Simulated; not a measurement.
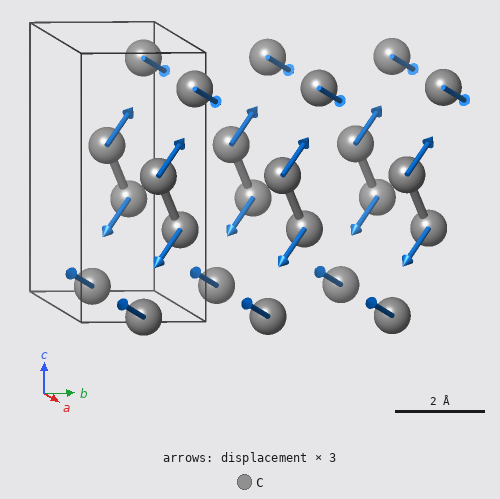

This is a relaxation of crystalline C (built on the iodine_64 type) (coarse preliminary run). The starting structure is drawn; blue arrows show the displacements (the part carried along by the change of the cell is left out), magnified 3 times.

A ball-and-stick model of the cell of the calculation, repeated 2 × 3 × 1 with one cell outlined, seen slightly off an axis.

Case: iodine type (Cmce, No. 64).

These are results of an electronic-structure code, DFT PBEsol, scalar-relativistic, plane waves, PAW, not measurements.

The input:
```yaml
crystal:
  lattice:
    - [2.3419446424, -1.5478462523, 0.0]
    - [2.3419446424, 1.5478462523, 0.0]
    - [0.0, 0.0, 6.3140506141]
  atoms:
    - { symbol: C, position: [0.85, 0.15, 0.117] }
    - { symbol: C, position: [0.65, 0.35, 0.617] }
    - { symbol: C, position: [0.15, 0.85, 0.883] }
    - { symbol: C, position: [0.35, 0.65, 0.383] }
basis:
  ecutwfc: 420
kpoints:
  mp_grid: { grid: [6, 6, 4] }
hamiltonian:
  xc: pbesol
scf:
  occupations: { method: gaussian, width: 0.1 }
  lower_state_search: "off"
output:
  forces: true
  stress: true
  eigenvalues: true
relax:
  adjacent_minimum: "off"
  f_tol: 0.04
  max_steps: 70
  cell: { stress_tol: 0.4 }
```

### What happened in the run?

The largest moves relative to the cell, 0.43 Å, are those of C1, C2, C3 and C4. C1 goes along [3 −3 1]. The drawn cell changes as follows: a = b 2.807 → 3.668 Å (+30.7 %), c 6.314 → 4.261 Å (−32.5 %), γ 66.9° → 39.2°; the volume changes by −20.9 %. Among the contacts that change: C1–C4 2.284 → 1.419 Å, C1–C3 1.745 → 1.422 Å. New near contacts form: C1–C4 (2.28 → 1.42 Å), C2–C3 (2.28 → 1.42 Å). The space group (tolerance 0.01 Å) goes from Cmce (No. 64) to Fmmm (No. 69). Over 19 accepted moves (23 points after the start) the energy falls by 17.828 eV per cell of the calculation. Largest force component: 2 eV/Å at the start, 0.0015 eV/Å at the end. Pressure: −40.05 GPa at the start and 0.03 GPa at the end. At 4 points the geometry stayed and the basis and grid were re-selected for the new cell (energy shift of 0.132 eV per cell of the calculation at most each time). The run took roughly 40 core-seconds on a shared host.
